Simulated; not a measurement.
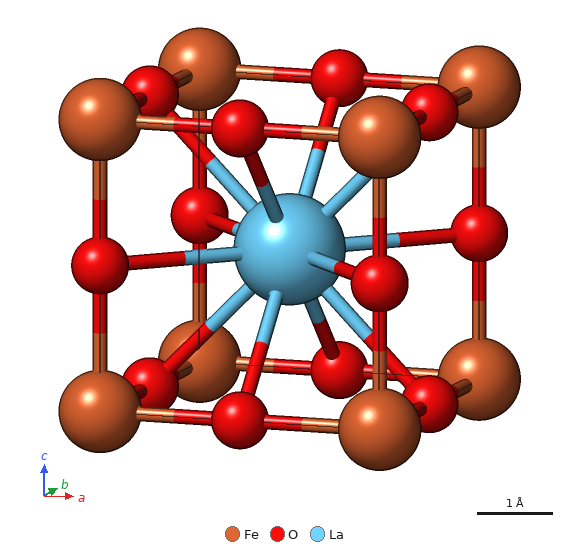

The structure above is drawn in ball-and-stick style and viewed slightly off an axis. The lines enclose the conventional unit cell; boundary atoms appear with their images. Cell: a = 4.00 Å, b = 4.00 Å, c = 4.00 Å, α = 90.00°, β = 90.00°, γ = 90.00°.

Where the cell comes from: a generated cell, made by putting these elements into a known structure type (the compound may or may not exist in this form). No relaxation was applied. The program was used for an electronic-structure calculation on it.

> What structure is drawn here?

The compound is LaFeO3. It is primitive cubic, space group Pm-3m (No. 221). In terms of structure types, this is cubic perovskite. Cell content 1 La, 1 Fe, 3 O; Z = 1. Fe is linked to six O in an octahedral arrangement at about 2.0 Å. O is coordinated by four La and two Fe in a distorted octahedral arrangement (about 2.8 Å to La, 2.0 Å to Fe). La is linked to twelve O in a cuboctahedral arrangement at about 2.8 Å. The bonds build a three-dimensional framework.

Level of theory and settings: unnamed code, DFT, PAW plane waves, PBE, a plane-wave cutoff of 420 eV, k-points about 0.27 Å⁻¹ apart, Gaussian smearing of 0.037 eV, collinear spins.

> Which atoms carry magnetic moments in this run, and how do they order?

The state reached is antiferromagnetic. Sizes: Fe 3.6 μB; net moment 0.0 μB in the run's cell of 10 atoms.

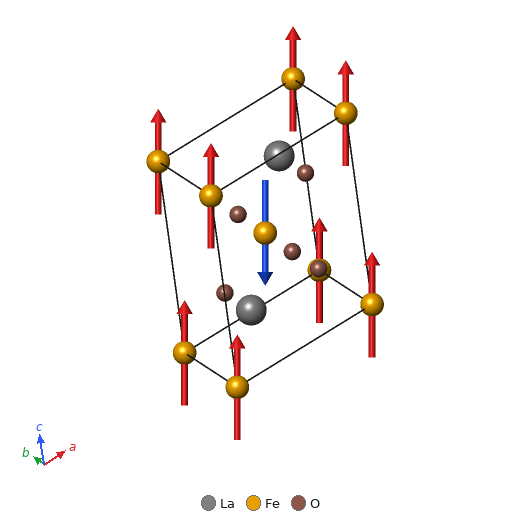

Site moments above 0.25 μB as arrows, small induced ones on non-metal atoms left out (red along the largest or up, blue against, purple across). The run's cell of 10 atoms is drawn, so axes and origin can differ from the first picture.

> What does the calculation say: metal or gapped?

A semiconductor at this level, with a gap of 0.75 eV on the k-mesh.

> What net charge does each kind of atom have (Bader)?

La +2.12 e; Fe +1.68 e; O -1.27 e.

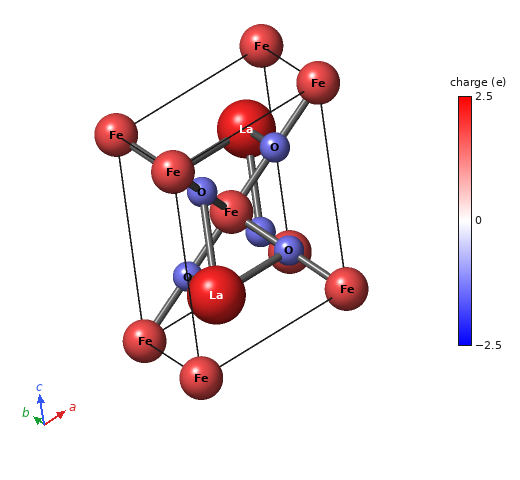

The atoms coloured by those charges. The run's cell of 10 atoms is drawn, so axes and origin can differ from the first picture.

> Is the structure in equilibrium?

No. All forces vanish to within 0.01 eV/Å. The pressure is -8.0 GPa, so the cell would contract.

The run behind this (10 atoms in its input) took 47 s (wall time) on 2 threads (processor not recorded). The program was a development build.
